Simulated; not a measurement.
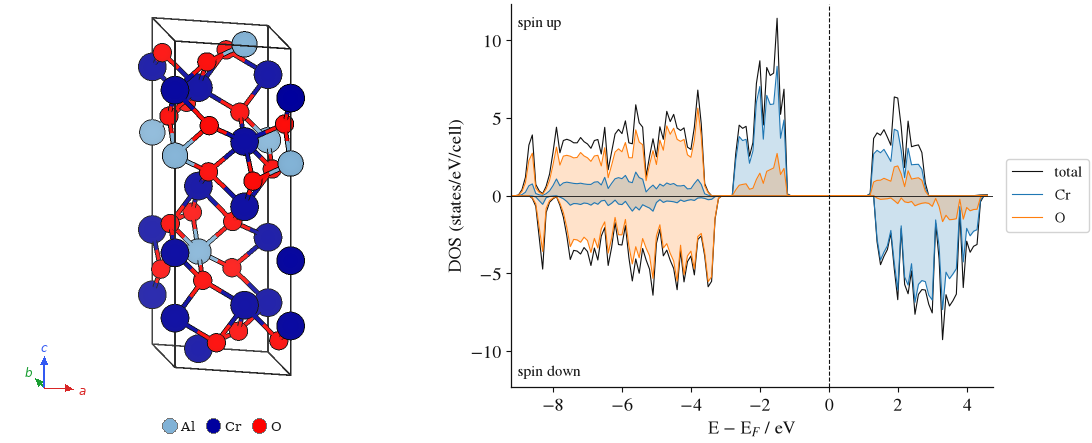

Write a caption that states what the plot shows.

Density of states of AlCr3O6, space group R3 (No. 146), 10 atoms in the cell, beside the structure. Level of theory: DFT r2SCAN, scalar-relativistic, plane waves, PAW, spin-polarised, 6×6×6 k mesh, 500 eV cutoff. Energies are counted from the Fermi level. The partial curves are projected on Löwdin-orthogonalised atomic shells. Spin-down states are drawn negative.

There is a gap; over the k points computed it is 2.47 eV. By projected weight, the top eV of the valence band is Cr (80 %) and O (20 %); the bottom eV of the conduction band is Cr (80 %) and O (20 %). The two spin channels differ: the cell has a net moment of 9.0 μB, with spin up in the majority.

The run may have settled in a state above the lowest, so this need not be the ground state. The structure is an invented one, so it need not be a known or stable phase. The cell is at −5 GPa in this functional.

The r2SCAN single point behind this (10 atoms in its input) took 2.4 min of wall time on 4 threads of Intel Xeon at 2.7 GHz, with a peak memory of 1.4 GiB. The host was shared, and the program was a development build.
